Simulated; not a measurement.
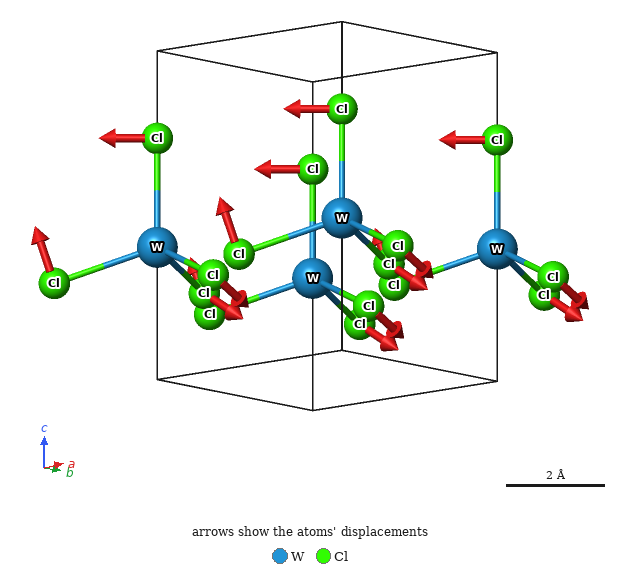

One vibrational mode of a crystal of WCl₄ (a generated structure) at the zone centre. Displacements are drawn as red arrows; their common scale and sign are arbitrary. Style: ball-and-stick. Shown: the cell of the calculation, from a free direction.

Theory: DFT PBE, scalar-relativistic, plane waves, PAW.

Input file:
```yaml
crystal:
  lattice:
    - [6.9711309067, 0.0, 0.0]
    - [-3.4855654534, 6.0371764583, 0.0]
    - [0.0, 0.0, 6.7653002964]
  atoms:
    - { symbol: W, position: [0.0, 0.0, 0.4023446862] }
    - { symbol: Cl, position: [0.3028082338, 0.0, 0.2911512331] }
    - { symbol: Cl, position: [0.0, 0.3028082338, 0.2911512331] }
    - { symbol: Cl, position: [0.6971917662, 0.6971917662, 0.2911512331] }
    - { symbol: Cl, position: [0.0, 0.0, 0.7337450643] }
basis:
  ecutwfc: 420
kpoints:
  mp_grid: { grid: [6, 6, 6] }
hamiltonian:
  xc: pbe
scf:
  occupations: { method: fermi_dirac, width: 0.15 }
output:
  eigenvalues: true
phonons:
  method: dfpt
  eigenvectors: true
```

Launched with:
```bash
dft run input.yaml --threads 1 --pin off --max-ram 2560MiB --backend cpu --events-out ev --progress --plain --runs-dir out
```

The frequencies depend somewhat on the k-mesh and the smearing.

> Describe the mode and give its frequency.

This is the E mode (doubly degenerate; one member of the set is drawn) at 67 cm⁻¹, optical level 3 of 8, counted from below, infrared- and Raman-active by symmetry. The W atoms hardly move; the Cl–W bond lengths don't change to first order, so for these it is a bending, tilting or sliding motion. In this calculation the crystal has no gap, so free carriers would screen its infrared response.

Timing: the PBE phonon run behind this needed 3.7 min of wall time on one thread of Intel Xeon 6975P-C (Granite Rapids), with a peak memory of 1.7 GiB. The host was shared with other jobs. The program was a development build.
